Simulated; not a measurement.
**Si(111) with CH3 on 25 % of the top atoms and H on the rest: bands and core levels**

Aim: core-level components, unfolded bands and work function of Si(111) with CH3 on 25 % of the top atoms and H on the rest.

Program: an electronic-structure code. Level of theory: DFT, PBE, plane-wave PAW, default files, scalar-relativistic. Results are calculated unless marked as measured.

### Step 1. The starting structure

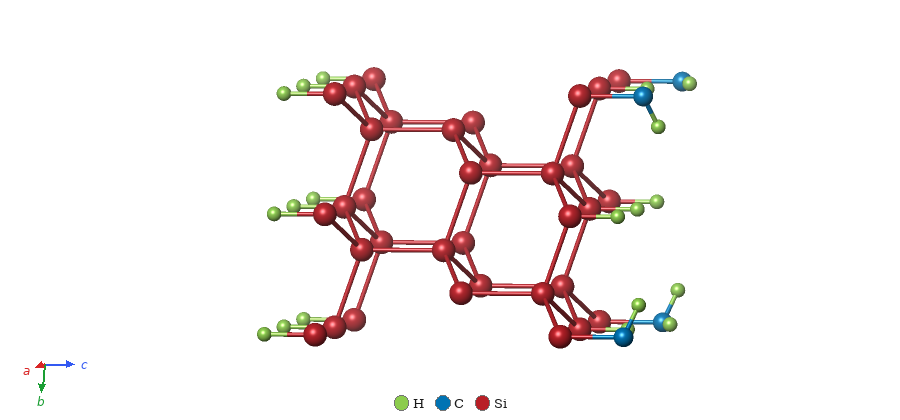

The cell as given, from the side, with the c axis across the page (hydrogen green, carbon blue, silicon red). Some periodic images of atoms are drawn too.

The cell holds 35 atoms: 10 H, 1 C and 24 Si. Cell: a = 7.679 Å, b = 7.679 Å, c = 24.694 Å, α = 90.0°, β = 90.0°, γ = 60.0°. It derives from Si. How the cell was made: terminated face; group: CH3; share of top atoms: 0.25; rest: H; oxygen in back bonds: 0; lower face: H. Regions: ad, 7 atoms (1 C and 6 H); L1, 4 atoms (4 Si); L2, 4 atoms (4 Si); L3, 4 atoms (4 Si); mid, 4 atoms (4 Si); rest, 12 atoms (8 Si and 4 H). Vacuum lies along c.

### Step 2. Relaxation

The cut or typed positions aren't at rest, and spectra shift with geometry, so the relaxation comes first. 12 atoms are held to stand for the bulk. A dipole correction cancels the field between unlike faces.

File input.yaml:

```yaml
crystal:
  lattice:
    - [7.6791796437, 0.0, 0.0]
    - [3.8395898218, 6.6503646517, 0.0]
    - [0.0, 0.0, 24.6937769138]
  atoms:
    - { symbol: H, position: [0.134128911, 0.0, 0.71652777] }
    - { symbol: H, position: [0.866673032, 0.133827248, 0.71652777] }
    - { symbol: H, position: [0.00050028, 0.866172752, 0.71652777] }
    - { symbol: C, position: [0.0, 0.0, 0.701949199] }
    - { symbol: H, position: [0.5, 0.0, 0.683725984] }
    - { symbol: H, position: [0.0, 0.5, 0.683725984] }
    - { symbol: H, position: [0.5, 0.5, 0.683725984] }
    - { symbol: Si, position: [0.0, 0.0, 0.628246419] }
    - { symbol: Si, position: [0.5, 0.0, 0.628246419] }
    - { symbol: Si, position: [0.0, 0.5, 0.628246419] }
    - { symbol: Si, position: [0.5, 0.5, 0.628246419] }
    - { symbol: Si, position: [0.833333333, 0.333333333, 0.596507532] }
    - { symbol: Si, position: [0.333333333, 0.333333333, 0.596507532] }
    - { symbol: Si, position: [0.833333333, 0.833333333, 0.596507532] }
    - { symbol: Si, position: [0.333333333, 0.833333333, 0.596507532] }
    - { symbol: Si, position: [0.833333333, 0.333333333, 0.501290872] }
    - { symbol: Si, position: [0.333333333, 0.333333333, 0.501290872] }
    - { symbol: Si, position: [0.833333333, 0.833333333, 0.501290872] }
    - { symbol: Si, position: [0.333333333, 0.833333333, 0.501290872] }
    - { symbol: Si, position: [0.166666667, 0.166666667, 0.469551985] }
    - { symbol: Si, position: [0.666666667, 0.166666667, 0.469551985] }
    - { symbol: Si, position: [0.166666667, 0.666666667, 0.469551985] }
    - { symbol: Si, position: [0.666666667, 0.666666667, 0.469551985] }
    - { symbol: Si, position: [0.166666667, 0.166666667, 0.374335324] }
    - { symbol: Si, position: [0.666666667, 0.166666667, 0.374335324] }
    - { symbol: Si, position: [0.166666667, 0.666666667, 0.374335324] }
    - { symbol: Si, position: [0.666666667, 0.666666667, 0.374335324] }
    - { symbol: Si, position: [0.0, 0.0, 0.342596438] }
    - { symbol: Si, position: [0.5, 0.0, 0.342596438] }
    - { symbol: Si, position: [0.0, 0.5, 0.342596438] }
    - { symbol: Si, position: [0.5, 0.5, 0.342596438] }
    - { symbol: H, position: [0.0, 0.0, 0.28347223] }
    - { symbol: H, position: [0.5, 0.0, 0.28347223] }
    - { symbol: H, position: [0.0, 0.5, 0.28347223] }
    - { symbol: H, position: [0.5, 0.5, 0.28347223] }
kpoints:
  mp_grid: { grid: [3, 3, 1] }
scf:
  occupations: { method: fermi_dirac, width: 0.02 }
  n_extra_bands: 25
hamiltonian:
  xc: pbe
  pseudopotentials: { kind: paw }
output:
  forces: true
  write_potential: true
  volumetric_format: []
efield:
  axis: 3
  dipole_correction: true
relax:
  f_tol: 0.03
  max_steps: 70
  constraints: [{ sites: [23, 24, 25, 26, 27, 28, 29, 30, 31, 32, 33, 34] }]
```

On the command line:

```console
> dft run input.yaml --threads 4 --pin off --max-ram 11264MiB --backend cpu --events-out ev --progress --plain --runs-dir out
```

Numbers of over 12 decimals in the logs are rounded to 6 here.

The log of the run:

```text
scf.n_extra_bands = 25 over 55 filled bands (N_el = 110.0): the run solves 80 bands
Engine: dft, aarch64-unknown-linux-gnu
Pseudopotentials: kind: paw
Pseudopotential: H, paw, valence charge 1, recommended cutoff 420 eV (normal), H.paw
Pseudopotential: C, paw, valence charge 4, recommended cutoff 420 eV (normal), C.paw
Pseudopotential: Si, paw, valence charge 4, recommended cutoff 420 eV (normal), Si.paw
Functional definition: PBE
  parameter kappa = 0.804
  parameter beta = 0.066725
  exchange = pbe_x(kappa = kappa, mu = beta*pi^2/3)
  correlation = pbe_c(beta = beta)
Crystal: 35 atoms, lattice volume = 1261.095 Å³
Basis set: ecut = 420 eV, 24641 PW (Γ), exchange–correlation on 108×108×360 points (8 copies of the dense FFT grid, shifted against one another)
Bands: 80, of which v1, the nominal top of the filled ones, is band 55 counted from 1 (54 counted from 0)
Symmetry: 1 space group operations
Space group: P1 (ITA 1), of the structure as read, at distance tolerance 1.1e-4 Å
k-points: 5 of 9 (time reversal used)
Non-local potential: H, projectors of the file, l = 0: 2, l = 1: 1
Non-local potential: C, projectors of the file, l = 0: 2, l = 1: 2, l = 2: 1
Non-local potential: Si, projectors of the file, l = 0: 2, l = 1: 2, l = 2: 2
PAW form: soft (Blöchl's): semilocal exchange-correlation on the pseudo side does not see the compensation charge
PAW one-centre angular grid: H, 110 points (default); XC on 64 Gauss nodes
PAW one-centre angular grid: C, 110 points (default); XC on 64 Gauss nodes
PAW one-centre angular grid: Si, 110 points (default); XC on 64 Gauss nodes
Initial density: superposition of atomic densities (neutral atoms: chi_scale 0, normalization atom), corrected by the library's trained network
Initial wavefunctions: pseudopotential atomic-orbital guess
Functional: x = pbe(κ = 0.804, μ = 0.219515), c = pbe(β = 0.066725)
SCF iter   1: F=—  HF=-15668.511235 eV  |F-HF|=—  |Δ(HF+E_count)|=         —  Δρ=2.36e-3  dr2=7.40e-1  ethr=1.77e-3  p=0.148 e·Å  D=2.13e-2 V/Å  ΔV_dip=-0.53 eV  dr2_dipole=2.38e-3  V_vac-E_F(+/−)=3.25/3.77 eV  ⟨swp⟩=11.4  Hψ=2597  notcnv=0  defer=21
efield: sawtooth ramp at fractional position 0.9500 (placed from the atoms, in the widest stretch of the axis that holds none; the zero of the levels goes with the place), width 0.1000; the density the first Hamiltonian is built on has a dipole p = 0.148 e·Å; the dipole correction subtracts the counter field D = 2.13e-2 V/Å, which shifts the + side's vacuum level by -0.53 eV against the − side's; the planar-averaged density in the ramp window peaks in size at 4.4e-5 e/Å³
preconditioner: auto → Resta (q_TF=auto, 1.817 Å⁻¹)  ε∞=2.8  [insulator: Δε(μ)=1.121 eV  Ē_g=8.231 eV  σ=0.020 eV  W_gap=1.00  n_scr=134 (ndim 8)  ℏωp=11.0 eV  f_vac=0.511  D(μ)=0.00/eV (n_scr^D=0)  ε∞_Penn≈2.8  vacuum switching on, ρ_ref=4.9e-3 e/Å³]
SCF iter   2: F=—  HF=-15668.402537 eV  |F-HF|=—  |Δ(HF+E_count)|=   1.09e-1  Δρ=1.06e-3  dr2=5.20e-2  ethr=6.73e-4  p=0.114 e·Å  D=1.63e-2 V/Å  ΔV_dip=-0.40 eV  dr2_dipole=4.15e-4  V_vac-E_F(+/−)=3.76/4.16 eV  ⟨swp⟩=4.0  Hψ=613  notcnv=0  defer=91
SCF iter   3: F=—  HF=-15668.396565 eV  |F-HF|=—  |Δ(HF+E_count)|=   5.97e-3  Δρ=4.20e-4  dr2=4.12e-3  ethr=4.73e-5  p=0.124 e·Å  D=1.78e-2 V/Å  ΔV_dip=-0.44 eV  dr2_dipole=6.45e-5  V_vac-E_F(+/−)=3.68/4.12 eV  ⟨swp⟩=3.0  Hψ=522  notcnv=0  defer=91
SCF iter   4: F=—  HF=-15668.398008 eV  |F-HF|=—  |Δ(HF+E_count)|=   1.44e-3  Δρ=2.14e-4  dr2=3.54e-3  ethr=3.75e-6  p=0.108 e·Å  D=1.55e-2 V/Å  ΔV_dip=-0.38 eV  dr2_dipole=1.42e-3  V_vac-E_F(+/−)=3.74/4.12 eV  ⟨swp⟩=2.0  Hψ=705  notcnv=0  defer=91
SCF iter   5: F=—  HF=-15668.397546 eV  |F-HF|=—  |Δ(HF+E_count)|=   4.61e-4  Δρ=7.15e-5  dr2=1.67e-4  ethr=3.22e-6  p=0.126 e·Å  D=1.81e-2 V/Å  ΔV_dip=-0.45 eV  dr2_dipole=5.20e-5  V_vac-E_F(+/−)=3.72/4.16 eV  ⟨swp⟩=1.8  Hψ=416  notcnv=0  defer=91
SCF iter   6: F=-15668.397538 eV  HF=-15668.397537 eV  |F-HF|=1.19e-6  |Δ(HF+E_count)|=   9.65e-6  Δρ=2.57e-5  dr2=1.17e-5  ethr=2.05e-8  p=0.123 e·Å  D=1.76e-2 V/Å  ΔV_dip=-0.43 eV  dr2_dipole=1.86e-6  V_vac-E_F(+/−)=3.73/4.16 eV  ⟨swp⟩=11.0  Hψ=3513  notcnv=0
SCF 1 converged in 6 iterations: F = -15668.397538 eV  dr2 = 1.17e-5
  greatest PAW one-centre occupation: 0.660 electrons in one spin orbital (limit 2), on the C atom at site 3 (counted from 0), in its partial waves of l = 0
relax step   1: F+E_penalty+E_count = -15668.39753800 eV  Δ(F+E_penalty+E_count) = +0.000e0 eV  max|allowed force component| = 2.956e0 eV/Å  Δτ_max = 0.0000 Å  (6 SCF iters, dr2 threshold 2.25e-5 eV, accepted)
Initial density: handed on by an earlier stage of this run
Initial wavefunctions: those handed on with the density
iter 1 solved again at ethr=3.80e-4 eV; its pass at ethr=3.10e-3 eV (dr2=4.18e-1 eV) is discarded
SCF iter   1: F=—  HF=-15669.039697 eV  |F-HF|=—  |Δ(HF+E_count)|=         —  Δρ=7.55e-3  dr2=4.37e-1  ethr=3.80e-4  p=0.123 e·Å  D=1.76e-2 V/Å  ΔV_dip=-0.43 eV  dr2_dipole=1.59e-3  V_vac-E_F(+/−)=3.70/4.13 eV  ⟨swp⟩=1.0  Hψ=1521  notcnv=0  defer=86
efield: sawtooth ramp at fractional position 0.9500 (handed on by an earlier solve), width 0.1000; the density the first Hamiltonian is built on has a dipole p = 0.123 e·Å; the dipole correction subtracts the counter field D = 1.76e-2 V/Å, which shifts the + side's vacuum level by -0.43 eV against the − side's; the planar-averaged density in the ramp window peaks in size at 1.8e-6 e/Å³
preconditioner: auto → Resta (q_TF=auto, 1.817 Å⁻¹)  ε∞=2.8  [insulator: Δε(μ)=1.092 eV  Ē_g=8.167 eV  σ=0.020 eV  W_gap=1.00  n_scr=134 (ndim 8)  ℏωp=11.0 eV  f_vac=0.503  D(μ)=0.00/eV (n_scr^D=0)  ε∞_Penn≈2.8  vacuum switching on, ρ_ref=4.8e-3 e/Å³]
SCF iter   2: F=—  HF=-15668.948479 eV  |F-HF|=—  |Δ(HF+E_count)|=   9.12e-2  Δρ=3.45e-3  dr2=7.19e-2  ethr=3.80e-4  p=0.092 e·Å  D=1.31e-2 V/Å  ΔV_dip=-0.32 eV  dr2_dipole=3.27e-4  V_vac-E_F(+/−)=3.81/4.13 eV  ⟨swp⟩=2.2  Hψ=519  notcnv=0  defer=86
SCF iter   3: F=—  HF=-15668.940427 eV  |F-HF|=—  |Δ(HF+E_count)|=   8.05e-3  Δρ=7.17e-4  dr2=5.78e-3  ethr=6.53e-5  p=0.077 e·Å  D=1.10e-2 V/Å  ΔV_dip=-0.27 eV  dr2_dipole=6.95e-4  V_vac-E_F(+/−)=3.85/4.12 eV  ⟨swp⟩=3.0  Hψ=717  notcnv=0  defer=91
SCF iter   4: F=—  HF=-15668.939754 eV  |F-HF|=—  |Δ(HF+E_count)|=   6.73e-4  Δρ=2.15e-4  dr2=1.27e-3  ethr=5.25e-6  p=0.100 e·Å  D=1.43e-2 V/Å  ΔV_dip=-0.35 eV  dr2_dipole=2.89e-4  V_vac-E_F(+/−)=3.79/4.14 eV  ⟨swp⟩=2.0  Hψ=718  notcnv=0  defer=91
[...]
SCF iter   3: F=—  HF=-15669.072656 eV  |F-HF|=—  |Δ(HF+E_count)|=   1.06e-7  Δρ=5.61e-6  dr2=7.03e-7  ethr=1.08e-9  p=0.071 e·Å  D=1.02e-2 V/Å  ΔV_dip=-0.25 eV  dr2_dipole=2.19e-7  V_vac-E_F(+/−)=3.87/4.12 eV  ⟨swp⟩=2.0  Hψ=413  notcnv=0  defer=91
SCF iter   4: F=-15669.072656 eV  HF=-15669.072656 eV  |F-HF|=3.59e-9  |Δ(HF+E_count)|=   1.95e-8  Δρ=6.61e-7  dr2=1.36e-8  ethr=9.09e-11  p=0.071 e·Å  D=1.02e-2 V/Å  ΔV_dip=-0.25 eV  dr2_dipole=6.37e-10  V_vac-E_F(+/−)=3.87/4.12 eV  ⟨swp⟩=8.0  Hψ=2690  notcnv=0
SCF 9 converged in 4 iterations: F = -15669.072656 eV  dr2 = 1.36e-8
relax step   9: F+E_penalty+E_count = -15669.07265610 eV  Δ(F+E_penalty+E_count) = -1.597e-6 eV  max|allowed force component| = 1.637e-2 eV/Å  Δτ_max = 0.0000 Å  (4 SCF iters, accepted)
NSCF: frozen V_eff on 5 k-points
the band table was solved once a step of the walk had ended and its energy, with any forces and stress, was formed, with the checks that follow a solve (2754 applications of the Hamiltonian). They found nothing against the state; the energy, forces and stress were not computed again (output.eigenvalues in the input reference)
WARN: The output density's exchange-correlation potential varies sharply where the density is thin. Do not read a vacuum level from v_tot or v_xc, or from such a field of the output density. On a cell that repeats whose density bears no net charge and no dipole along the vacuum's axis use v_es (v_loc + v_h of the components); under efield.dipole_correction with no amplitude use v_es + v_field, which holds any externa [...]
SCF converged after 4 iterations
Free energy (F): -15669.072656 eV
Harris-Foulkes:  -15669.072656 eV  (|F-HF|=3.59e-9)
Internal energy: -15669.072656 eV  (E = F + TS)
E sigma→0 (E₀):  -15669.072656 eV
Fermi energy:    0.280729 eV
Dipole field:    D = 0.010170 V/Å  (p = 0.070877 e·Å, saw-weighted, corrected)
Work function:   Φ+ = 3.8730 eV   Φ− = 4.1241 eV
Levels:          The Fermi level and band energies are counted from a zero that moves with the ramp; work functions are not
--- Per-component energies (eV) ---
  E_band       = -588.399569
  E_kinetic    = 1195.712946
  E_local      = -29199.271852  (includes V_loc(G=0)·N_el)
  E_nonlocal   = 667.087566
  E_hartree    = 14058.270484
  E_xc         = -1460.470772
  E_vxc        = -1294.202632  (∫ρ·V_xc dr)
  E_paw        = -12413.046535  (= ΣΔE_a)
  E_vpaw       = -74.292634  (= ΣTr[D̂ρ^β])
  E_aug_tail   = -0.012608  (compensation charges beyond the density's cutoff)
  E_efield     = 0.000360  (sawtooth field / dipole correction)
  E_vefield    = 0.031337  (∫n·V_field dr)
  E_ewald      = 11482.657755
  E_smearing   = -0.000000  (= −TS)
  E_closure    = 0.000000  (closes the sum)
  Σ components = -15669.072656   (vs F -15669.072656, Δ=0.00e0)
--- Forces (eV/Å), atoms counted from 1 ---
  atom   1  H     -0.01504674    -0.00689109     0.00065973
  atom   2  H      0.01358736    -0.00968759     0.00053856
  atom   3  H      0.00142309     0.01637421     0.00064358
  atom   4  C      0.00008438     0.00024840    -0.01456449
  atom   5  H     -0.00020856     0.00093054     0.00167976
  atom   6  H      0.00089767    -0.00026700     0.00168031
  atom   7  H     -0.00066871    -0.00067316     0.00168243
  atom   8  Si    -0.00009924    -0.00002680     0.01307327
  atom   9  Si     0.00075909    -0.00008418    -0.00174380
  atom  10  Si    -0.00043106    -0.00062669    -0.00171844
  atom  11  Si    -0.00035195     0.00073030    -0.00172200
  atom  12  Si    -0.00053412    -0.00086632    -0.00021992
  atom  13  Si    -0.00000302     0.00000173     0.00002108
  atom  14  Si     0.00104265    -0.00002856    -0.00033343
  atom  15  Si    -0.00048888     0.00089981    -0.00020063
  atom  16  Si    -0.00016875     0.00126502    -0.00112247
  atom  17  Si    -0.00001143     0.00000108    -0.00007144
  atom  18  Si    -0.00102504    -0.00080105    -0.00110133
  atom  19  Si     0.00120195    -0.00047721    -0.00112652
  atom  20  Si    -0.00014320    -0.00029038     0.00049934
  atom  21  Si     0.00032331     0.00000121     0.00049333
  atom  22  Si    -0.00017583     0.00027601     0.00050430
  atom  23  Si    -0.00000085     0.00001138    -0.00084279
  atom  24  Si    -0.00087397    -0.00077941    -0.07993403
  atom  25  Si     0.00113281    -0.00038159    -0.07991069
  atom  26  Si    -0.00024933     0.00115080    -0.07992230
  atom  27  Si     0.00003219    -0.00000972    -0.05093829
  atom  28  Si    -0.00000191     0.00000216     0.84933374
  atom  29  Si    -0.00009069    -0.00001546     0.85081127
  atom  30  Si     0.00002484     0.00008612     0.85079413
  atom  31  Si     0.00005517    -0.00006663     0.85081925
  atom  32  H      0.00000271    -0.00000173    -0.77695904
  atom  33  H      0.00006423    -0.00032326    -0.77695170
  atom  34  H     -0.00030594     0.00010541    -0.77695369
  atom  35  H      0.00025072     0.00021442    -0.77695102
  max |Σ_I F_I| component: 5.40e-5 eV/Å
--- Band table (eV; the first three rows and the last of 5) ---
  k-point 0: bands = [... 51 lower, -0.7165, -0.7165, -0.2759, -0.2759, 0.8416, 0.8416, 0.8565, 1.3791, ... 21 higher]
  k-point 1: bands = [... 51 lower, -1.5110, -1.3130, -1.2136, -0.6750, 0.9910, 1.6036, 1.6993, 1.7479, ... 21 higher]
  k-point 2: bands = [... 51 lower, -1.5110, -1.3130, -1.2136, -0.6750, 0.9910, 1.6036, 1.6993, 1.7478, ... 21 higher]
  k-point 4: bands = [... 51 lower, -2.1426, -1.4646, -1.4533, -1.4316, 2.0922, 2.2619, 2.2944, 2.2983, ... 21 higher]
--- Relaxed structure (9 steps of the walk, 9 accepted, 0 SCFs on fresh bases) ---
  F+E_penalty+E_count = -15669.07265610 eV   max|allowed force component| = 1.637e-2 eV/Å
  atoms:
    - { symbol: H, position: [0.079898, 0.074880, 0.724220] }
    - { symbol: H, position: [0.845250, 0.079877, 0.724225] }
    - { symbol: H, position: [0.074905, 0.845229, 0.724222] }
    - { symbol: C, position: [1.3667368861815386e-5, -5.130954386328776e-6, 0.708678] }
    - { symbol: H, position: [0.499674, 0.00056219, 0.689829] }
    - { symbol: H, position: [0.000568296, 0.499757, 0.689829] }
    - { symbol: H, position: [0.499759, 0.499679, 0.689829] }
    - { symbol: Si, position: [5.685172896881826e-6, -2.386549504262179e-6, 0.631654] }
    - { symbol: Si, position: [0.500195, -0.000567077, 0.628805] }
    - { symbol: Si, position: [-0.000563874, 0.500371, 0.628805] }
    - { symbol: Si, position: [0.500376, 0.500192, 0.628805] }
    - { symbol: Si, position: [0.834548, 0.331088, 0.598018] }
    - { symbol: Si, position: [0.333336, 0.333332, 0.597883] }
    - { symbol: Si, position: [0.834367, 0.834544, 0.598019] }
    - { symbol: Si, position: [0.331095, 0.834362, 0.598017] }
    - { symbol: Si, position: [0.833513, 0.333011, 0.502356] }
    - { symbol: Si, position: [0.333335, 0.333333, 0.502234] }
    - { symbol: Si, position: [0.833478, 0.833512, 0.502356] }
    - { symbol: Si, position: [0.333013, 0.833476, 0.502355] }
    - { symbol: Si, position: [0.166654, 0.166632, 0.469912] }
    - { symbol: Si, position: [0.666715, 0.166653, 0.469912] }
    - { symbol: Si, position: [0.166634, 0.666713, 0.469912] }
    - { symbol: Si, position: [0.666669, 0.666666, 0.470063] }
    - { symbol: Si, position: [0.166667, 0.166666667, 0.374335324] }
    - { symbol: Si, position: [0.666667, 0.166666667, 0.374335324] }
    - { symbol: Si, position: [0.166666667, 0.666666667, 0.374335324] }
    - { symbol: Si, position: [0.666666667, 0.666666667, 0.374335324] }
    - { symbol: Si, position: [0.0, 0.0, 0.342596438] }
    - { symbol: Si, position: [0.5, 0.0, 0.342596438] }
    - { symbol: Si, position: [0.0, 0.5, 0.342596438] }
    - { symbol: Si, position: [0.5, 0.5, 0.342596438] }
    - { symbol: H, position: [0.0, 0.0, 0.28347223] }
    - { symbol: H, position: [0.5, 0.0, 0.28347223] }
    - { symbol: H, position: [0.0, 0.5, 0.28347223] }
    - { symbol: H, position: [0.5, 0.5, 0.28347223] }
```

The job ended after 1.8 min (4 threads of Arm Neoverse V2, shared host; peak memory 2.2 GiB).

Relaxation path:

```csv
step,energy less that of the first step (eV),largest force component (eV/Å)
1,0.0000,2.9564
2,-0.5421,1.1357
3,-0.6498,0.6950
4,-0.6723,0.1733
5,-0.6743,0.0133
6,-0.6743,0.0119
7,-0.6748,0.0757
8,-0.6751,0.0167
9,-0.6751,0.0164
```

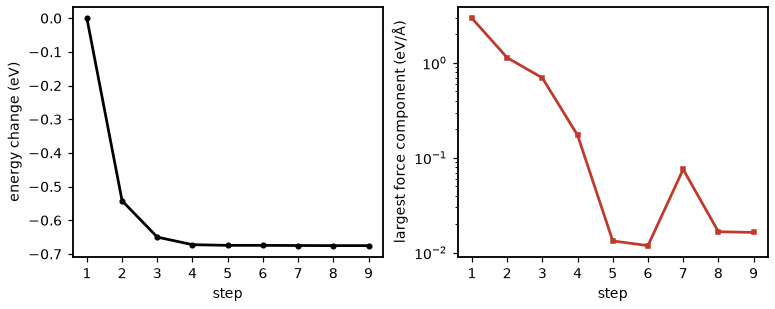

Energy and largest force along the relaxation.

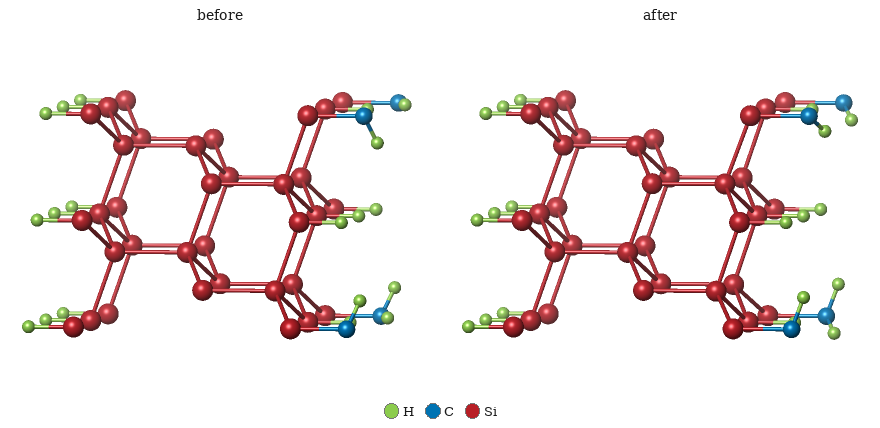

The structure before and after the relaxation, drawn at the same scale.

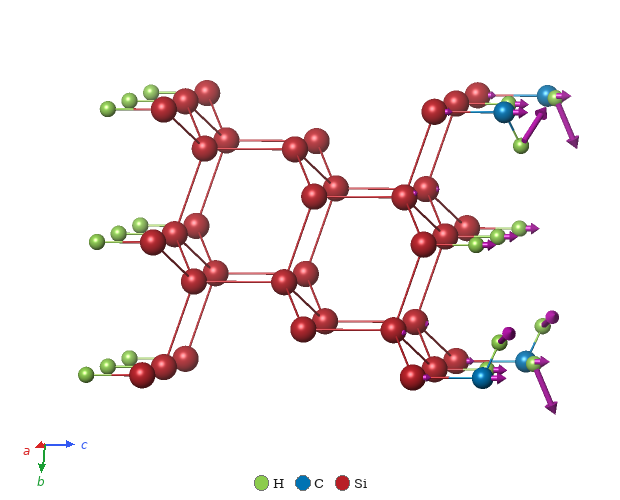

Displacements in the relaxation, exaggerated; the longest in the cell stands for 0.55 Å. Some periodic images of atoms are drawn too.

The atoms that moved most (Å):

```csv
atom,dx,dy,dz,length
H2,-0.372,-0.359,0.190,0.550
H1,-0.129,0.498,0.190,0.548
H3,0.491,-0.139,0.190,0.545
C4,0.000,0.000,0.166,0.166
H6,0.003,-0.002,0.151,0.151
H5,0.000,0.004,0.151,0.151
H7,-0.003,-0.002,0.151,0.151
Si8,0.000,0.000,0.084,0.084
```

Numbers from this step:

```yaml
free_energy: -15669.0727 eV
fermi_energy: 0.2807 eV
symmetry_operations: 1
gap_on_the_k_mesh: 1.118 eV
ionisation_potential_upper_face: 4.430 eV
upper_vacuum_level_less_the_lowest_empty_level_kohn_sham_affinity: 3.312 eV
ionisation_potential_lower_face: 4.681 eV
```

The relaxation ends 19 meV an atom lower, with a largest force component of 0.016 eV/Å on the free atoms.

(Continued in part 2 of 3.)

[Logs are printed without paths, hosts, clocks, repeated set-up lines and the standing remarks that a program may print on its own settings, such as how far it seeks lower states.]

[Hosts, paths, dates, database ids (printed as entryN), source tags and the programs' standing remarks are cut or masked in the printed files.]

[Maps of the electrostatic potential energy from the program leave out the sawtooth potential of an applied field or a dipole correction, so their vacuum need not be flat; work functions include it.]
